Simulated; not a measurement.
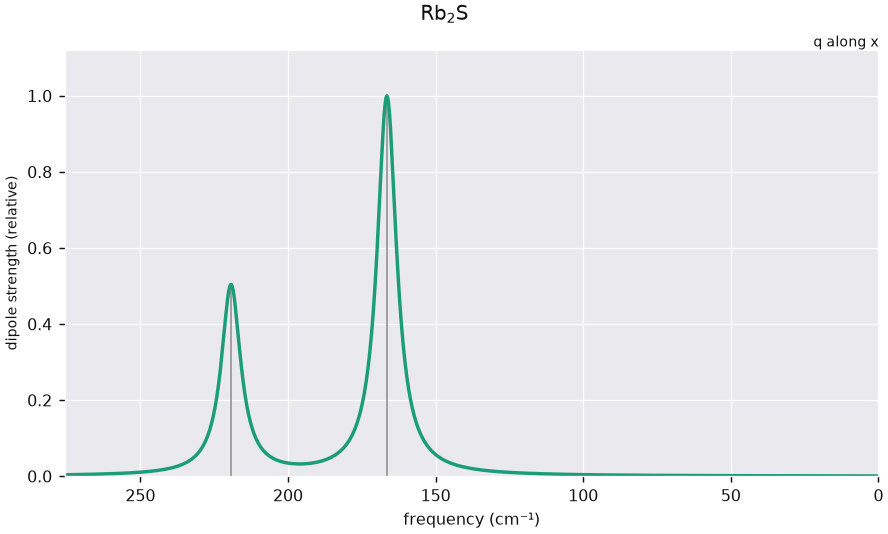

The picture above shows the polar optical modes, transverse and longitudinal, approaching the zone centre along x for Rb₂S, space group Fm-3m (No. 225) (cell built by us, not taken from a database). Lines are broadened by Lorentzians of 8 cm⁻¹ full width; the spectrum is scaled to its strongest line.

Structure:
```
CELL_PARAMETERS angstrom
0.00000 3.75090 3.75090
3.75090 0.00000 3.75090
3.75090 3.75090 0.00000
ATOMIC_POSITIONS crystal
S 0.00000 0.00000 0.00000
Rb 0.25000 0.25000 0.25000
Rb 0.75000 0.75000 0.75000
```

How it was computed, with an electronic-structure code: optical phonons of an insulator on the approach to the zone centre along x, y and z with the field of polar modes, imaginary frequencies are negative; plane waves with PAW datasets. Level: PBEsol, no spin polarisation.

- wave cutoff: 420 eV
- k mesh: 6×6×6
- occupations: fixed
- pressure: 1.4 GPa

> Which of the stronger lines are transverse and which longitudinal?

The transverse (TO, twofold) lines lie at 166.5 and the longitudinal (LO) ones at 219.3 cm⁻¹, the same along x, y and z by the cubic symmetry.

The PBEsol phonon run behind this needed 30 s of wall time on one thread (processor not recorded). The command was `dft run input.yaml --threads 1 --pin off --max-ram 1228MiB --backend cpu --events-out ev --progress --plain --runs-dir out`. The program was a development build.
